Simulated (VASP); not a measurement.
System: AlGaN$_{2}$, space group P3m1, 4 atoms in the cell.

```cif
data_structure
_symmetry_space_group_name_H-M 'P3m1'
_symmetry_Int_Tables_number 156
_cell_length_a 3.1451
_cell_length_b 3.1451
_cell_length_c 5.0977
_cell_angle_alpha 90.000
_cell_angle_beta 90.000
_cell_angle_gamma 120.000
_cell_volume 43.67
loop_
_atom_site_label
_atom_site_type_symbol
_atom_site_symmetry_multiplicity
_atom_site_Wyckoff_symbol
_atom_site_fract_x
_atom_site_fract_y
_atom_site_fract_z
_atom_site_occupancy
Ga1 Ga 1 a 0.00000 0.00000 0.50188 1
Al1 Al 1 c 0.66667 0.33333 0.99980 1
N1 N 1 a 0.00000 0.00000 0.88740 1
N2 N 1 c 0.66667 0.33333 0.37091 1
```

Computed with VASP: r2SCAN, VASP PAW PBE potentials, release 64 (Ga_d, Al, N), no spin polarisation, no spin-orbit coupling, 9×9×5 k mesh, 520 eV cutoff.

What does the calculation give for the electronic structure? The path is Γ–M–K–Γ–A–L–H–A|L–M|K–H.

The material is gapped. The gap along this path is 3.38 eV and direct: both edges lie at Γ. Two bands meet at the valence-band top at Γ: it is doubly degenerate (spin aside). The next level lies only 0.14 eV lower. The top valence band spans 2.7 eV and the lowest conduction band 3.9 eV. The direct gaps are 3.38 eV at Γ, 6.57 eV at L and 8.32 eV at H.

The PAW data sets were made with another functional. LDA, GGA and most meta-GGA functionals understate gaps. The cell was built from a prototype, and whether it is the stable form of this composition wasn't checked.

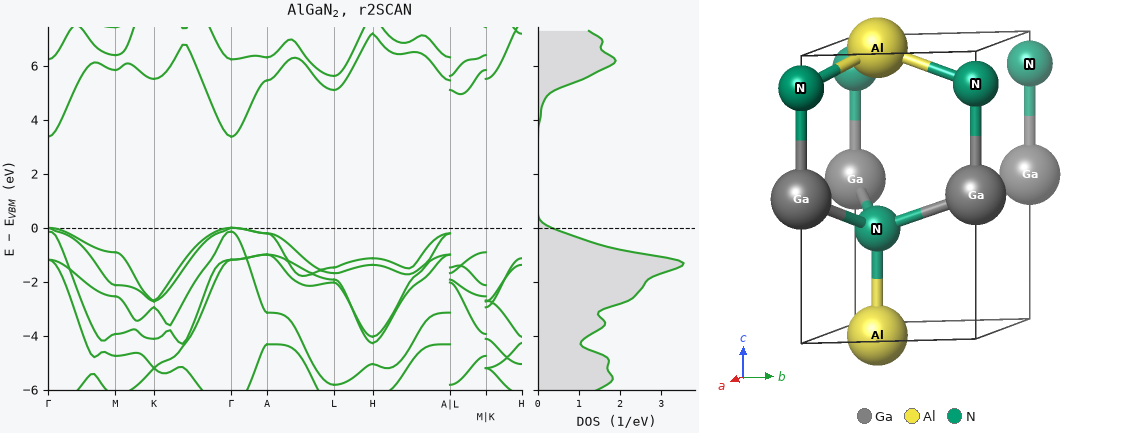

Band structure and density of states, beside the structure. Energies are counted from the top of the valence band. The DOS curve is built from the levels of the k mesh with Gaussians 0.55 eV wide, which also blur the band edges; ripples of that width can come from the mesh.

The r2SCAN band structure behind this (4 atoms in its input) took 2.1 min of wall time on one MPI rank of Intel Xeon 6975P-C (Granite Rapids). The command was `mpirun -np 1 vasp_std > vasp.out`. The host was shared, so the time is rough.
